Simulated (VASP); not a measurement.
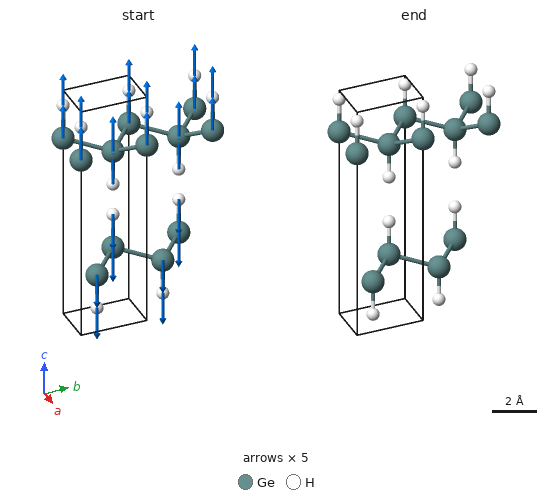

The structure of a crystal of GeH (a generated structure, set up in P-3m1) before (left) and after (right) a relaxation, at one scale. The blue arrows give the displacements, magnified 5 times.

Style: ball-and-stick. Shown: the cell of the calculation, repeated 1 × 2 × 1 with one cell outlined, slightly off an axis.

The run lets cell and atoms move.

Level of theory: Kohn-Sham DFT of a periodic cell, PBE with D3(BJ), VASP PAW PBE potentials, recommended in VASP.

Input
```
  PREC = Accurate
  ENCUT = 600
  EDIFF = 1E-6
  ISMEAR = 0
  SIGMA = 0.05
  LREAL = F
  LASPH = T
  NELM = 60
  ALGO = Normal
  ISIF = 3
  LWAVE = F
  LCHARG = F
  GGA = PE
  IVDW = 12
  IBRION = 2
  NSW = 60
  EDIFFG = -0.005
```

Run as
```bash
cat potpaw_PBE.64/Ge_d/POTCAR potpaw_PBE.64/H/POTCAR > POTCAR
mpirun -np 1 vasp_std > vasp.out
```

Question: Describe what moved and what it gained.

Answer: The relaxation stopped without meeting its thresholds, so the last structure isn't shown to be converged. The energy falls by 13.9 meV per atom in 59 geometry steps. The largest force component goes from 0.25 to 0.044 eV/Å. Pressure: −0.11 GPa at the start and 0.03 GPa at the end. The largest moves relative to the cell, 0.34 Å, are those of H atoms. Largest moves by element: H 0.34 Å, Ge 0.33 Å. Cell: a = b 4.050 → 4.056 Å (+0.2 %), c 10.600 → 10.586 Å (−0.1 %). Volume +0.2 %. Some distances before and after: Ge–H 1.560 → 1.543 Å. The space group stays P-3m1 (No. 164).

Time and hardware: the PBE+D3(BJ) cell relaxation behind this (8 atoms in its input) lasted 1.8 h of wall time on one MPI rank of Intel Xeon Platinum 8259CL (Skylake/Cascade Lake). The host was shared with other jobs.
